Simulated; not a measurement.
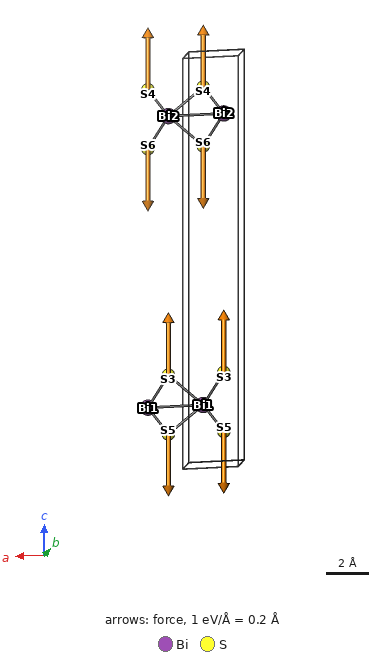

Starting geometry of a crystal of BiS₂ (built on the MoS2-164 type type) with the computed forces as orange arrows. A ball-and-stick model of the cell of the calculation, repeated 2 × 1 × 1 with one cell outlined, seen from a free direction.

Level of theory: DFT, PBEsol, plane waves, PAW. Settings: plane-wave cutoff 420 eV; k-point mesh 9 × 9 × 2; occupations fermi dirac; smearing width 0.03 eV; no spin polarisation; cell and atoms relaxed; force threshold 0.01 eV/Å; at most 120 steps.

Is this structure relaxed? If not, where do the atoms go?

Answer. It isn't relaxed: the largest force vector, on S atoms, is 15.37 eV/Å. The final displacements follow the starting forces only in part (cosine between the two patterns 0.55). Over 34 accepted moves (39 points after the start) the energy falls by 22.177 eV per cell of the calculation. Largest force component: 15 eV/Å at the start, 0.00038 eV/Å at the end. Pressure: 88.93 GPa at the start and 0.00 GPa at the end. The line search rejected the trial steps at points 7, 24, 30 of the run, counted from 0. The SCF was repeated twice at an unchanged geometry on a basis and grid sized afresh for the cell, which shifted the energy by 0.307 eV per cell of the calculation at most. The largest moves relative to the cell, 1.97 Å, are those of S3 and S6. S3 goes along +c. By element the largest moves are S 1.97 Å, Bi 1.10 Å. The volume changes by −4.4 %, with a = b 2.936 → 3.898 Å (+32.8 %), c 19.978 → 10.836 Å (−45.8 %). Some distances before and after: S3–S3 2.936 → 3.898 Å, Bi1–Bi1 2.936 → 3.898 Å, Bi1–S3 2.217 → 2.792 Å, S3–S5 2.859 → 3.303 Å. Bond angles that change, for instance: S3–Bi1–S5 80.3° → 72.5°, Bi1–S3–Bi1 82.9° → 88.6°, S3–Bi1–S3 82.9° → 88.6°. The space group (tolerance 0.01 Å) goes from P-3m1 (No. 164) to P6_3/mmc (No. 194). Cost: 2.7 min on 2 threads of Arm Neoverse V1, with other jobs on the host, peak memory 0.46 GiB.
